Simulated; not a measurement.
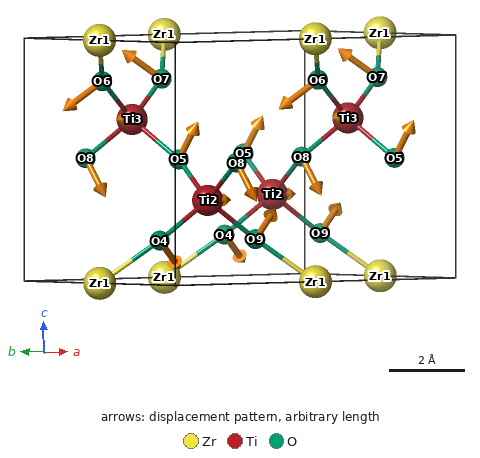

Normal modes of crystalline ZrTi2O6 (a generated structure), space group C2 (No. 5), at the zone centre. The optical levels lie at 21, 64, 70, 155, 164, 174, 216, 261, 262, 265, 275, 281, 333, 384, 436, 444, 448, 512, 633, 634, 639, 649, 935, 938 cm⁻¹. One mode is drawn. The orange arrows are the displacements of the atoms (eigenvector over the root of the mass), of arbitrary overall length and sign. The picture is a ball-and-stick view of the conventional cell (2 times the calculation's cell), seen from a free direction. Lengths and directions refer to the drawn axes.

Computed with DFT PBE, scalar-relativistic, plane waves, PAW. Set-up: plane-wave cutoff 420 eV; k-point mesh 6 × 6 × 4; occupations fixed; no spin polarisation.

Frequencies are those without the non-analytic (LO–TO) term.

### To which level does it belong?

The level at 64 cm⁻¹. This is the A mode, optical level 2 of 24, counted from below, infrared- and Raman-active by symmetry. It mainly bends the O–Zr, O–Ti bonds; the kinetic energy is shared as O 89 %, Ti 10 %, Zr 1 %.

Timing: the PBE phonon run behind this took 4.6 min of wall time on 4 threads of Intel Xeon 6975P-C (Granite Rapids), with a peak memory of 3 GiB. Command: `dft run input.yaml --threads 4 --pin off --max-ram 8192MiB --backend cpu --events-out ev --progress --plain --runs-dir out`. The host was shared with other jobs. The program was a development build.
